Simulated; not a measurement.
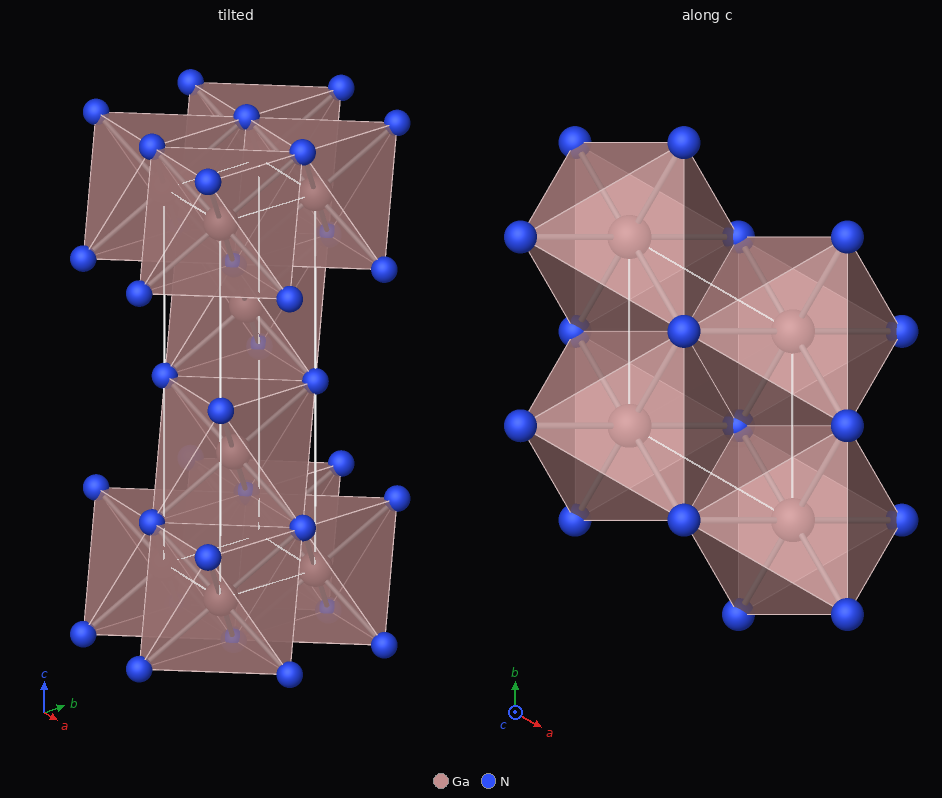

This polyhedral model is shown slightly off an axis and along the c axis. The conventional unit cell is drawn as a box. Some atoms of the next cells are drawn as well.

GaN, space group R-3m (No. 166), a = 2.982 Å, b = 2.982 Å, c = 7.596 Å, α = 90.00°, β = 90.00°, γ = 120.00°. The cell started as a structure type filled with these elements by a generator (whether the compound takes this form wasn't checked). The cell was then strained or its atoms displaced on purpose. It went into a calculation with the program.

This one geometry was computed with an electronic-structure code (DFT, plane waves, PAW) at three levels of theory: HSE06, PBE and r2SCAN. It was relaxed with r2SCAN and then strained.

Q: Which level gives the highest pressure at this volume, and what does that say about its equilibrium volume?

A: Highest: PBE (-0.6 GPa), which points to the largest equilibrium volume. Lowest, with the smallest volume: HSE06 (-10.1 GPa). Levels within 0.5 GPa of each other can't be told apart.

Q: How does the band gap change with the level of theory?

A: PBE: a gap of 0.25 eV, indirect; r2SCAN: a gap of 0.75 eV, indirect; HSE06: a gap of 1.46 eV, indirect.

Q: Collect the results in a table.

A:
| level | cutoff (eV) | k-mesh of the run's cell | gap (eV) | pressure (GPa) |
| --- | --- | --- | --- | --- |
| HSE06 | 420 | 8×8×8 | 1.46 | -10.1 |
| PBE | 420 | 10×10×10 | 0.25 | -0.6 |
| r2SCAN | 500 | 10×10×10 | 0.75 | -8.7 |

Gaps are taken on the k-mesh, the band path or extra points of each run.

Wall-clock times with 2 atoms in the input: PBE single point, 1.4 s; r2SCAN single point, 3.1 s; HSE06 single point, 67 s. They ran on 2 threads of Arm Neoverse V1. Launch command: `dft run input.yaml --threads 2 --pin off --max-ram 2211MiB --backend cpu --events-out ev --progress --plain --runs-dir out`. This isn't a like-for-like benchmark. The hosts were shared, and the program was a development build.
